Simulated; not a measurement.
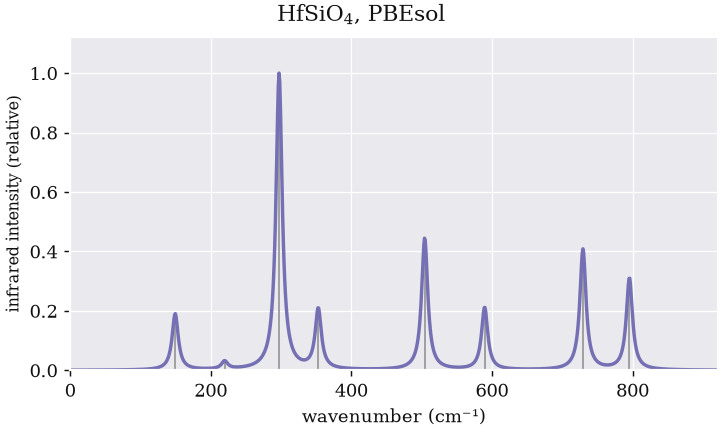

Caption: Infrared spectrum of the zone-centre phonons for HfSiO₄, space group I-4m2 (No. 119) (cell built by us, not taken from a database). Lines are broadened by Lorentzians of 11 cm⁻¹ full width; the spectrum is scaled to its strongest line. These are zero-field (TO) frequencies; inactive modes don't show.

The strongest infrared line is at 297.2 cm⁻¹, followed by 504.3 (44 % of it), 729.4 (41 % of it) and 795.5 (31 % of it).

Computed with an electronic-structure code: perturbation theory at the zone centre of a relaxed insulator, optical modes (intensities summed over a level), dielectric tensors and Born charges, a negative frequency is imaginary, spin-unpolarised plane waves. Level: PBEsol.

periodic directions 3; potentials PAW; wave cutoff 420 eV; k mesh 8×8×8.

Structure:
```yaml
crystal:
  lattice:
    - [-1.85711, 1.85711, 4.90090]
    - [1.85711, -1.85711, 4.90090]
    - [1.85711, 1.85711, -4.90090]
  atoms:
    - { symbol: Si, position: [0.00000, 0.00000, 0.00000] }
    - { symbol: Hf, position: [0.75000, 0.25000, 0.50000] }
    - { symbol: O, position: [0.97050, 0.47050, 0.50000] }
    - { symbol: O, position: [0.17785, 0.17785, 0.00000] }
    - { symbol: O, position: [0.52950, 0.02950, 0.50000] }
    - { symbol: O, position: [0.82215, 0.82215, 0.00000] }
```

The PBEsol phonon run behind this took 6.6 min of wall time on 4 threads of Arm Neoverse V1, with a peak memory of 2.5 GiB. The command was `dft run input.yaml --threads 4 --pin off --max-ram 6451MiB --backend cpu --events-out ev --progress --plain --runs-dir out`. The host was shared, and the program was a development build.
